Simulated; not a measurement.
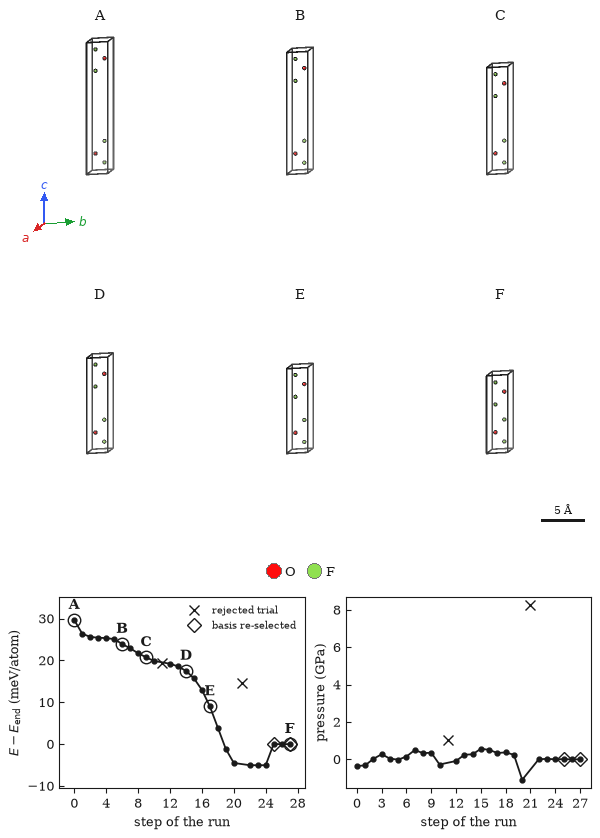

Frames of a relaxation of crystalline OF2 (built on the MoS2-164 type type), marked on the history of the run. The picture is a ball-and-stick view of the cell of the calculation, seen slightly off an axis.

Theory: DFT, r2SCAN+rVV10, plane waves, PAW. Settings: plane-wave cutoff 500 eV; k-point mesh 12 × 12 × 2; occupations fermi dirac; smearing width 0.03 eV; no spin polarisation; cell and atoms relaxed; force threshold 0.01 eV/Å; at most 120 steps.

### What happens along the run?

The largest moves relative to the cell, 1.55 Å, are those of F atoms. By element the largest moves are F 1.55 Å, O 0.98 Å. The drawn cell changes as follows: a = b 2.630 → 2.590 Å (−1.5 %), c 15.983 → 9.423 Å (−41.0 %); the volume changes by −42.9 %. The space group (tolerance 0.01 Å) goes from P-3m1 (No. 164) to P6_3/mmc (No. 194). After 23 accepted moves (27 points after the start) the energy has fallen by 29.7 meV per atom. The largest force component goes from 0.16 to 0.00056 eV/Å. The pressure goes from −0.36 to 0.00 GPa. The line search rejected the trial steps at points 11, 21 of the run, counted from 0. At 2 points the geometry stayed and the basis and grid were re-selected for the new cell (energy shift of 5.1 meV per atom at most each time). Energy changes below include the shifts from bases selected anew. From step 0 to 6: F atoms move most (0.29 Å), volume −10.7 %, energy −5.7 meV per atom. From step 6 to 9: F atoms move most (0.47 Å), volume −12.7 %, energy −3.2 meV per atom. From step 9 to 14: F atoms move most (0.39 Å), volume −10.7 %, energy −3.2 meV per atom. From step 14 to 17: F atoms move most (0.37 Å), volume −10.8 %, energy −8.5 meV per atom. From step 17 to 27: F atoms move most (0.37 Å), volume −8.1 %, energy −9.0 meV per atom.

Cost: a run of the r2SCAN+rVV10 relaxation behind this (6 atoms in its input) needed 3.8 min on 2 threads of AMD EPYC 7R43 (Zen 3), with a peak memory of 0.82 GiB. The command was `dft run input.yaml --threads 2 --pin off --max-ram 2211MiB --backend cpu --events-out ev --progress --plain --runs-dir out`. The host was shared, so the time is rough. The program was a development build.
